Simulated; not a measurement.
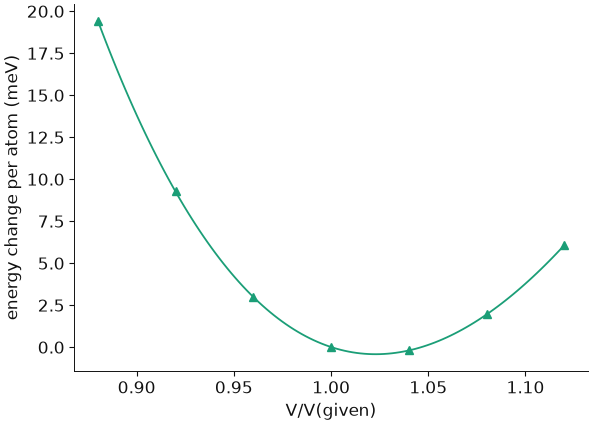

Plotted: energy change per atom against V/V(given) for Sr, space group Fd-3m (No. 227).

The given structure:
```xyz
2
Lattice="0.0000 4.9307 4.9307 4.9307 0.0000 4.9307 4.9307 4.9307 0.0000" Properties=species:S:1:pos:R:3 pbc="T T T"
Sr    1.2327    1.2327    1.2327
Sr    8.6287    8.6287    8.6287
```

Method: plane-wave DFT, scalar-relativistic PAW made under PBE with cores redone for the functional, no dispersion; the given relaxed cell is scaled uniformly, energy at zero smearing counts from the unscaled cell, pressure at the given Fermi-Dirac smearing is positive in compression. Level: RPBE, no spin polarisation.

wave cutoff 420 eV; smearing width 0.1 eV; k mesh 6×6×6.

V(given) is 119.87 Å³/atom.

This calculation gives: equilibrium volume 122.62 Å³/atom and bulk modulus 2.15 GPa.

Now the level changes from RPBE to LDA, each curve being scaled from that level's own relaxed cell. The second calculation uses k mesh 7×7×7. What happens?

The equilibrium volume falls from 122.62 to 98.92 Å³/atom (−19 %) and the bulk modulus rises from 2.15 to 2.88 GPa (+34 %). As usual, the local density approximation binds more tightly than this gradient-corrected functional.

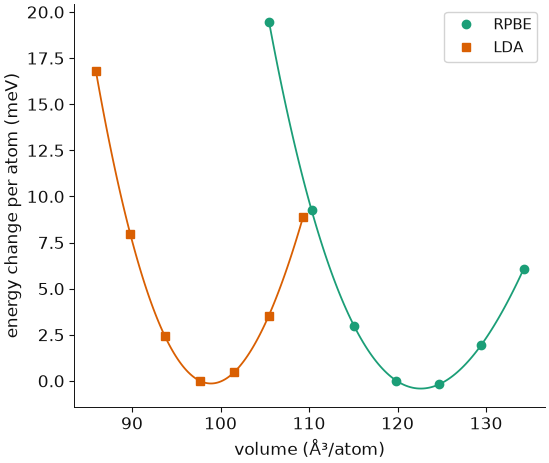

The two results together.

V0 and the bulk modulus come from third-order Birch–Murnaghan fits.

Cost: 14 timed runs behind this (inputs of 2 atoms) took 1 to 3.4 s of wall time each (median 1.9 s), on 2 threads of Arm Neoverse V2 or Intel Xeon Platinum 8259CL (Skylake/Cascade Lake). Launch command: `dft run input.yaml --threads 2 --pin off --max-ram 5120MiB --backend cpu --events-out ev --progress --plain --runs-dir out`. The hosts were shared with other jobs. The program was a development build.
